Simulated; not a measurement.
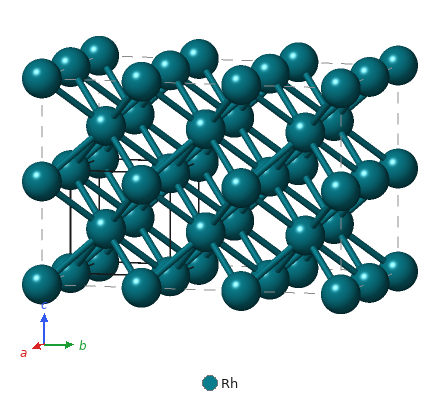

Rh (Im-3m, No. 229): the input geometry of an electronic-structure calculation (not necessarily at equilibrium); the starting structure was generated, so it need not be a known form of this composition.

```
CELL_PARAMETERS angstrom
3.07038 0.00000 0.00000
0.00000 3.07038 0.00000
0.00000 0.00000 3.07038
ATOMIC_POSITIONS crystal
Rh 0.00000 0.00000 0.00000
Rh 0.50000 0.50000 0.50000
```

> What will a map of the projected electrostatic potential along [111] show? Computed as the sum of neutral-atom potentials (tabulated electron scattering factors, B = 0.3 Å²) projected along the beam and smoothed by 0.25 Å; brighter is more positive. The display is stretched by a gamma of 0.7; percentages refer to the linear signal.

The columns repeat on a hexagonal net with a repeat of 2.51 Å (plane group p6mm). All columns are alike (Rh). The shortest distance between visible columns is 2.51 Å in projection. Along the beam the structure repeats every 2.66 Å (by the cell; the image doesn't show it).

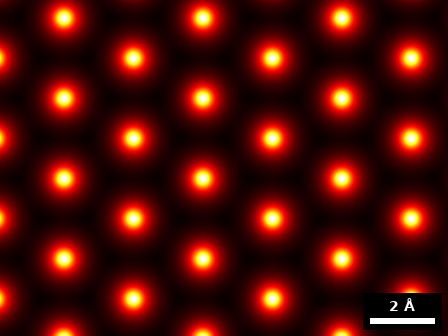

The simulated image.

> What mean inner potential do neutral atoms give for this crystal?

About 31 V (the sum of the forward scattering factors over the cell volume; bonding usually lowers the true value).

The PBE single point with spin-orbit coupling behind this took 8.3 s on 4 threads (processor not recorded). The program was a development build.
